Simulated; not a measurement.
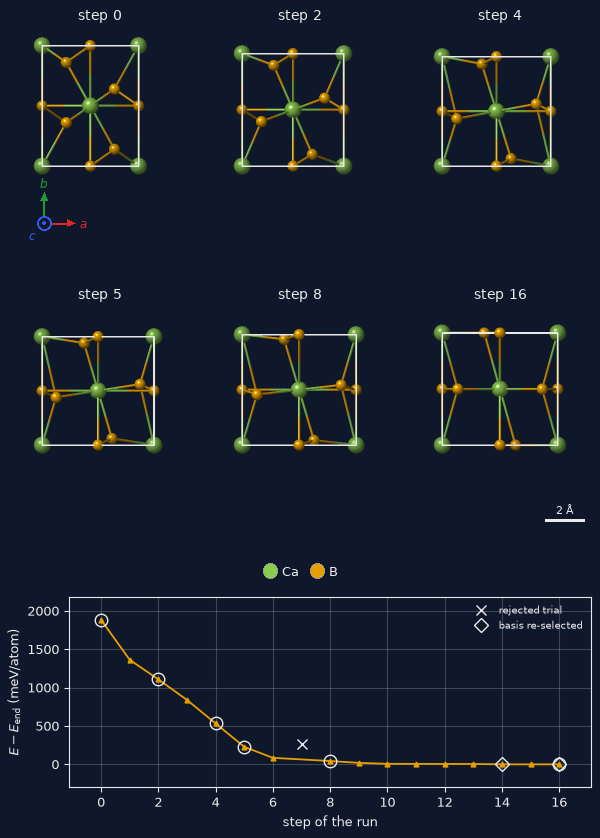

Frames of a relaxation of solid CaB₃ (built on the random type) (coarse preliminary run), marked on the history of the run. The picture is a ball-and-stick view of the cell of the calculation, seen along the c axis.

Case: random cell with space group Pnn2 (No. 34).

Level of theory: DFT PBE, scalar-relativistic, plane waves, PAW. Settings: plane-wave cutoff 420 eV; k-point mesh 4 × 4 × 6; occupations gaussian; smearing width 0.1 eV; no spin polarisation; cell and atoms relaxed; force threshold 0.04 eV/Å; at most 70 steps.

What happens along the run?

Answer. After 13 accepted moves (16 points after the start) the energy has fallen by 1883 meV per atom. Largest force component: 5 eV/Å at the start, 0.0019 eV/Å at the end. Pressure: 8.61 GPa at the start and 0.02 GPa at the end. The line search rejected the trial step at point 7 of the run, counted from 0. The SCF was repeated twice at an unchanged geometry on a basis and grid sized afresh for the cell, which shifted the energy by 4.8 meV per atom at most. The largest moves relative to the cell, 1.07 Å, are those of B atoms. Largest moves by element: B 1.07 Å, Ca 0.32 Å. The drawn cell changes as follows: a 5.007 → 6.001 Å (+19.9 %), b 6.255 → 5.823 Å (−6.9 %), c 3.436 → 3.040 Å (−11.5 %); the volume changes by −1.3 %. Some distances before and after: B–B 3.053 → 1.616 Å, B–Ca 4.203 → 3.022 Å, B–B 2.753 → 1.721 Å, B–Ca 4.057 → 3.284 Å. New near contacts form: B–B (3.05 → 1.62 Å). Among the angles between lasting bonds that change: B–B–B 106.2° → 56.0°, Ca–B–Ca 141.8° → 180.0°, Ca–B–Ca 136.9° → 102.7°. The space group (tolerance 0.01 Å) goes from Pnn2 (No. 34) to Immm (No. 71). Energy changes below include the shifts from bases selected anew. From step 0 to 2: B atoms move most (0.39 Å), volume +3.0 %, energy −776 meV per atom. From step 2 to 4: B atoms move most (0.37 Å), volume −1.7 %, energy −574 meV per atom. From step 4 to 5: B atoms move most (0.16 Å), volume −3.1 %, energy −305 meV per atom. From step 5 to 8: B atoms move most (0.14 Å), volume −2.4 %, energy −185 meV per atom. From step 8 to 16: B atoms move most (0.25 Å), volume +3.1 %, energy −43.4 meV per atom.

```csv
step,"E − E(0), meV/atom","largest force component, eV/Å","pressure, GPa","volume, Å³/atom",note
0,0.00,5.0498,8.61,13.451,
1,-521.00,2.1217,2.16,13.845,
2,-775.91,1.4483,5.06,13.848,
3,-1043.73,3.3940,2.38,13.973,
4,-1350.31,5.5435,2.01,13.616,
5,-1654.84,3.3158,-1.23,13.201,
6,-1798.37,1.0087,0.35,12.764,
7,-1623.01,6.4503,17.26,12.375,rejected
8,-1839.87,0.6649,0.84,12.884,
9,-1863.65,0.3762,0.64,13.053,
10,-1876.36,0.0481,-0.26,13.069,
11,-1877.27,0.1238,-0.97,13.389,
12,-1878.13,0.0272,-0.43,13.301,
13,-1878.32,0.0091,-0.04,13.246,
14,-1883.11,0.0312,0.32,13.246,"same geometry, new basis"
15,-1883.21,0.0015,0.02,13.278,
16,-1883.24,0.0019,0.02,13.278,"same geometry, new basis"
```

The PBE cell relaxation behind this (8 atoms in its input) took 83 s on one thread of Intel Xeon 6975P-C (Granite Rapids), with a peak memory of 0.42 GiB. Launch command: `dft run input.yaml --threads 1 --pin off --max-ram 2560MiB --backend cpu --events-out ev --progress --plain --runs-dir out`. The host was shared with other jobs. The program was a development build.
